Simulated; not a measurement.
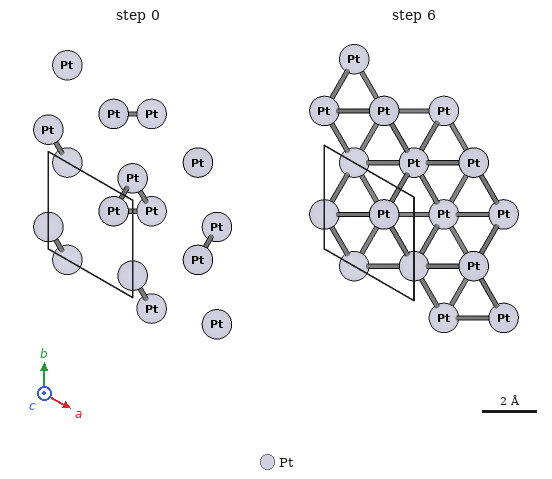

The structure of crystalline Pt (built on the trigonal selenium_152 type) (coarse preliminary run) before (left) and after (right) a relaxation, at one scale.

A ball-and-stick model of the cell of the calculation, repeated 2 × 2 × 1 with one cell outlined, seen along the c axis.

Case: trigonal selenium type (P3_121, No. 152).

Method: DFT PBEsol, scalar-relativistic, plane waves, PAW.

Input
```yaml
crystal:
  lattice:
    - [3.6656485145, 0.0, 0.0]
    - [-1.8328242573, 3.1745447349, 0.0]
    - [0.0, 0.0, 4.1588009468]
  atoms:
    - { symbol: Pt, position: [0.2254, 0.0, 0.3333333333] }
    - { symbol: Pt, position: [0.0, 0.2254, 0.6666666667] }
    - { symbol: Pt, position: [0.7746, 0.7746, 0.0] }
basis:
  ecutwfc: 420
kpoints:
  mp_grid: { grid: [6, 6, 4] }
hamiltonian:
  xc: pbesol
scf:
  occupations: { method: gaussian, width: 0.1 }
  lower_state_search: "off"
output:
  forces: true
  stress: true
  eigenvalues: true
relax:
  adjacent_minimum: "off"
  f_tol: 0.04
  max_steps: 70
  cell: { stress_tol: 0.4 }
```

**Describe what moved and what it gained.**

The largest moves relative to the cell, 0.42 Å, are those of Pt1, Pt2 and Pt3. Pt1 goes along +a. The volume changes by +5.7 %, with a = b 3.666 → 3.898 Å (+6.3 %), c 4.159 → 3.888 Å (−6.5 %). Some distances before and after: Pt1–Pt2 1.992 → 2.596 Å, Pt1–Pt2 (another image) 2.885 → 2.597 Å. Among the angles between lasting bonds that change: Pt2–Pt1–Pt3 103.1° → 82.7°. The space group (tolerance 0.01 Å) goes from P3_121 (No. 152) to R-3m (No. 166). Over 5 accepted moves (6 points after the start) the energy falls by 3585 meV per atom. Largest force component: 25 eV/Å at the start, 0.0053 eV/Å at the end. The pressure goes from 129.15 to −0.05 GPa. The SCF was repeated once at an unchanged geometry on a basis and grid sized afresh for the cell, which shifted the energy by 0.5 meV per atom at most. The run took about 30 core-seconds on a shared host.

Limits of the set-up: the k-point mesh may be coarse for a cell with partly filled bands.
